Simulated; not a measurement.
System: rocksalt CdS, space group Fm-3m (No. 225), 2 atoms in the primitive cell, relaxed with r2SCAN; unstrained, cubic a = 5.454 Å. The cell is strained along x with the other two lengths held; symmetry fixes the atoms. Points keep the names of the unstrained cell; those that the strain makes unlike carry their directions on the cubic axes x, y, z. Level of theory: r2SCAN, built-in PAW set, no spin polarisation, no spin-orbit coupling, 8×8×8 k mesh, 500 eV cutoff, fixed occupations.

At 0 % the lowest conduction levels at the points plotted lie 0.75 eV (X [010]/[001]), 0.75 eV (X [100]) and 1.60 eV (Γ) above the valence top at L.

Question: How does each level move from −0.5 % to +2.56 %?

Answer: X [010]/[001] falls by 0.10 eV, X [100] rises by 0.05 eV and Γ falls by 0.20 eV. Unstrained, the X points are equivalent. At +2.56 % the lowest conduction level is 0.65 eV at X [010]/[001] and 0.77 eV at X [100] above the valence top, a splitting of 0.12 eV, or 49 meV for each 1 % of strain on average.

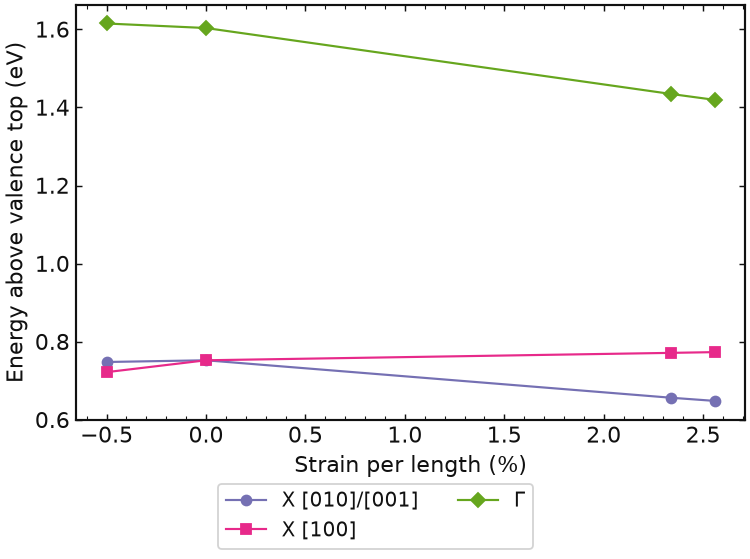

Lowest conduction level at each named k point, counted from the valence-band top at L.

```
 strain  X [010]/[001] (eV)  X [100] (eV)  Γ (eV)
 −0.5 %                0.75          0.72    1.61
    0 %                0.75          0.75    1.60
+2.34 %                0.66          0.77    1.43
+2.56 %                0.65          0.77    1.42
```

The strain splits the twofold valence top at L, and levels count from its highest part. The PAW data sets were made with another functional. LDA, GGA and most meta-GGA functionals understate gaps. The usual form of CdS is wurtzite or zincblende.

Run times: 4 timed runs behind this (r2SCAN single point; inputs of 2 atoms) took 1.7 to 5.3 s of wall time each, on 2 to 4 threads (processor not recorded). The program was a development build.
